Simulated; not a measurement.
Consider Rh.

Input file:

```
crystal:
  lattice:
    - [0.0, 2.9159598219, 2.9159598219]
    - [2.9159598219, 0.0, 2.9159598219]
    - [2.9159598219, 2.9159598219, 0.0]
  atoms:
    - { symbol: Rh, position: [0.125, 0.125, 0.125] }
    - { symbol: Rh, position: [0.875, 0.875, 0.875] }
hamiltonian:
  xc: blyp
  pseudopotentials:
    kind: paw
    paw:
      Rh: "pseudopotentials/Rh.paw"
basis:
  ecutwfc: 420
  fft_grid_basis: typed
kpoints:
  mp_grid: { grid: [11, 11, 11], shift: [0, 0, 0] }
magnetization:
  spin_polarized: false
scf:
  occupations: { method: fermi_dirac, width: 0.1 }
  lower_state_search: "off"
output:
  stress: true
  write_density: true
  write_potential: true
  elf: true
  volumetric_format: npy
```

Run with:

```sh
dft run input.yaml --threads 2 --pin off --max-ram 5120MiB --backend cpu --events-out ev --progress --plain --runs-dir out
```

Below, planes, directions and counts refer to the conventional cell (a = 5.83 Å, b = 5.83 Å, c = 5.83 Å, α = 90.00°, β = 90.00°, γ = 90.00°).

Space group Fd-3m; set up as Rh, diamond; a generated structure, not necessarily the stable one; changed on purpose from its base cell (volume × 1.12); computed pressure about −9 GPa in this cell; computed without spin polarisation.

Computed with DFT, BLYP, plane waves (420 eV) with PAW, scalar-relativistic.

What will maps of the valence pseudo-density and electron localisation function show?

Answer. Rh–Rh (2.53 Å): the density is about 0.51 e/Å³ at the midpoint; the ELF is about 0.30 at the midpoint; no shared electron pair shows on this line.

Metal or insulator at this level of theory?

Answer. It has no gap at the Fermi level in this calculation.

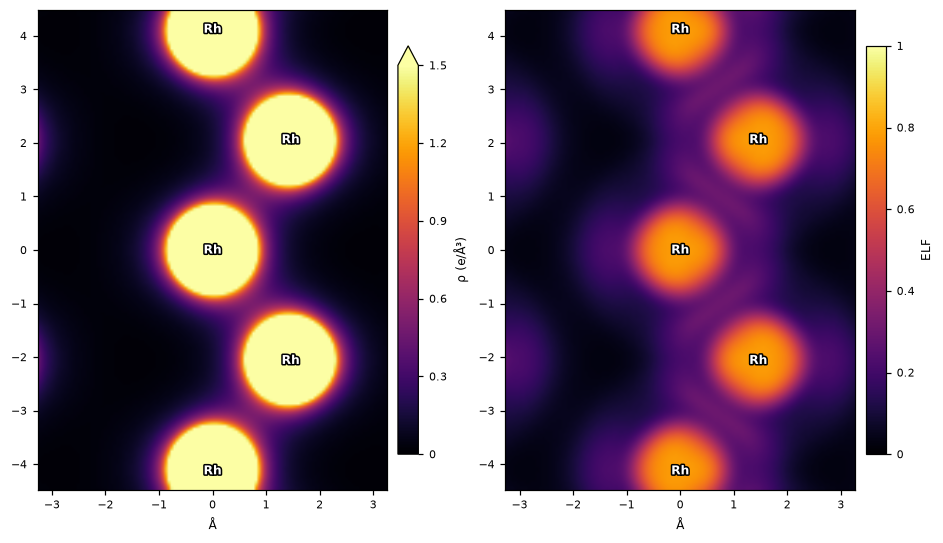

Computed valence pseudo-density and electron localisation function on the (101) plane of the conventional cell, in this order. 

In a PAW calculation such maps are meaningful between the atoms, not at the nuclei.

Run time: the BLYP equation of state behind this (2 atoms in its input) took 2.2 s of wall time on 2 threads of Arm Neoverse V1. The host was shared with other jobs. The program was a development build.
